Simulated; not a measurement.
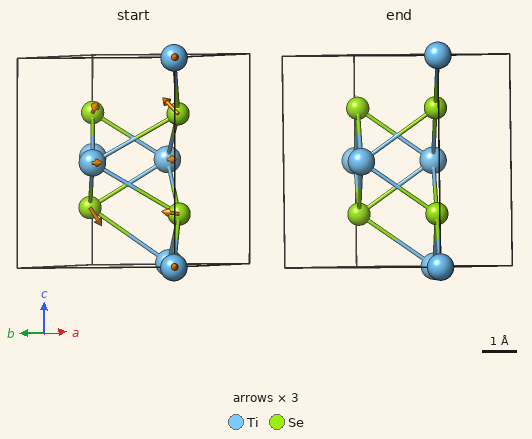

The structure of solid TiSe (a generated structure, set up in P1) (coarse preliminary run) before (left) and after (right) a relaxation, at one scale. The orange arrows give the displacements (the part carried along by the change of the cell is left out), 3 times their true length.

The picture is a ball-and-stick view of the cell of the calculation, seen from a free direction.

All numbers below come from DFT PBE, scalar-relativistic, plane waves, PAW.

The input:
```yaml
crystal:
  lattice:
    - [3.2857550817, -0.0581221989, 0.0615270858]
    - [-0.1162443978, 6.3685068986, -0.003580451]
    - [0.1230541717, -0.003580451, 6.3467305917]
  atoms:
    - { symbol: Ti, position: [0.0169700679, 0.0125020411, -0.0026801287] }
    - { symbol: Ti, position: [-0.0231787783, -0.0138913339, 0.5148575449] }
    - { symbol: Ti, position: [-0.0240340523, 0.5012740639, 0.006791161] }
    - { symbol: Ti, position: [-0.0096238406, 0.5183128883, 0.4997678808] }
    - { symbol: Se, position: [0.5509942408, 0.2339595105, 0.2451255761] }
    - { symbol: Se, position: [0.5031976166, 0.2182383921, 0.7235785865] }
    - { symbol: Se, position: [0.4678952274, 0.7609427844, 0.2800535276] }
    - { symbol: Se, position: [0.5177795185, 0.7686616536, 0.7325058519] }
basis:
  ecutwfc: 420
kpoints:
  mp_grid: { grid: [6, 4, 4] }
hamiltonian:
  xc: pbe
scf:
  occupations: { method: gaussian, width: 0.2 }
  lower_state_search: "off"
output:
  forces: true
  stress: true
  eigenvalues: true
relax:
  adjacent_minimum: "off"
  f_tol: 0.025
  max_steps: 60
  cell: { stress_tol: 0.25 }
```

Launched with:
```bash
dft run input.yaml --threads 1 --pin off --max-ram 2048MiB --backend cpu --events-out ev --progress --plain --runs-dir out
```

> Describe what moved and what it gained.

Over 3 accepted moves (4 points after the start) the energy falls by 138 meV per atom. Largest force component: 2.1 eV/Å at the start, 0.0016 eV/Å at the end. The pressure goes from 3.76 to 0.08 GPa. The SCF was repeated once at an unchanged geometry on a basis and grid sized afresh for the cell, which shifted the energy by less than 0.05 meV per atom at most. The largest move relative to the cell is that of Se6, 0.26 Å roughly along [0 1 1]. By element the largest moves are Se 0.26 Å, Ti 0.15 Å. The volume changes by −1.0 %, with a 3.287 → 3.201 Å (−2.6 %), b 6.370 → 6.409 Å (+0.6 %), c 6.348 → 6.408 Å (+0.9 %), β 87.8° → 90.0°, γ 92.1° → 90.0°. Near-neighbour distances that change, for instance: Ti2–Se8 2.408 → 2.772 Å, Se6–Se8 2.866 → 3.204 Å, Se7–Se8 2.883 → 3.204 Å, Ti3–Se6 3.076 → 2.773 Å. The space group (tolerance 0.01 Å) goes from P1 (No. 1) to Pm-3m (No. 221). The run took 5.4 min on 1 thread of Arm Neoverse V1, with other jobs on the host, peak memory 0.59 GiB.
